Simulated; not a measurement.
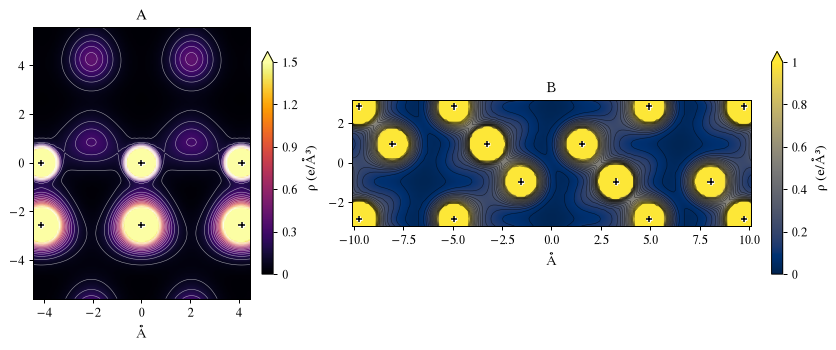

The valence charge density (pseudo) of 2 systems, each on a plane through atoms (crosses mark nuclei in the plane).

All numbers below come from an electronic-structure code, DFT, r2SCAN, plane waves, PAW.

System 1: WSe2, the (110) plane of the conventional cell. Space group R-3m; started from the CdCl2 (3R octahedral) bulk prototype, which need not be the ambient phase.

```cif
data_structure
_symmetry_space_group_name_H-M 'P 1'
_symmetry_Int_Tables_number 1
_cell_length_a 3.2866
_cell_length_b 3.2866
_cell_length_c 19.4918
_cell_angle_alpha 90.000
_cell_angle_beta 90.000
_cell_angle_gamma 120.000
_cell_volume 182.34
loop_
_atom_site_label
_atom_site_type_symbol
_atom_site_fract_x
_atom_site_fract_y
_atom_site_fract_z
_atom_site_occupancy
W1 W 0.00000 0.00000 0.00000 1
W2 W 0.66667 0.33333 0.33333 1
W3 W 0.33333 0.66667 0.66667 1
Se1 Se 0.00000 0.00000 0.24626 1
Se2 Se 0.66667 0.33333 0.57959 1
Se3 Se 0.33333 0.66667 0.91292 1
Se4 Se 0.66667 0.33333 0.08708 1
Se5 Se 0.33333 0.66667 0.42041 1
Se6 Se 0.00000 0.00000 0.75374 1
```

System 2: MgSe, the (010) plane of the conventional cell. Space group R3m; started from the zincblende prototype, which need not be the ambient phase; changed on purpose from its base cell (epitaxial 111 strain -2.1%).

```yaml
crystal:
  lattice:
    - [0.00000, -2.91080, 2.91080]
    - [-2.91080, 2.91080, 0.00000]
    - [-6.04461, -6.04461, -6.04461]
  atoms:
    - { symbol: Mg, position: [0.00000, 0.00000, 0.99763] }
    - { symbol: Mg, position: [0.33333, 0.66667, 0.66430] }
    - { symbol: Mg, position: [0.66667, 0.33333, 0.33097] }
    - { symbol: Se, position: [0.00000, 0.00000, 0.75237] }
    - { symbol: Se, position: [0.33333, 0.66667, 0.41903] }
    - { symbol: Se, position: [0.66667, 0.33333, 0.08570] }
```

**Which map belongs to which system?**

Panel A is system 2, MgSe: the plane holds Mg and Se. Mg–Se (2.57 Å): ρ is about 0.35 e/Å³ halfway. Panel B is system 1, WSe2: the plane holds W and Se. W–Se (2.55 Å): ρ at the midpoint is about 0.52 e/Å³.

Of two timed runs behind this (r2SCAN single point; inputs of 2 to 3 atoms), the shorter needed 5.9 s of wall time and the longer 6.3 s, on 2 to 4 threads of AMD EPYC 9R45 (Zen 5) or Intel Xeon Platinum 8375C (Ice Lake). Launch command of the longer: `dft run input.yaml --threads 4 --pin off --max-ram 3686MiB --backend cpu --events-out ev --progress --plain --runs-dir out`. The hosts were shared, and the program was a development build.
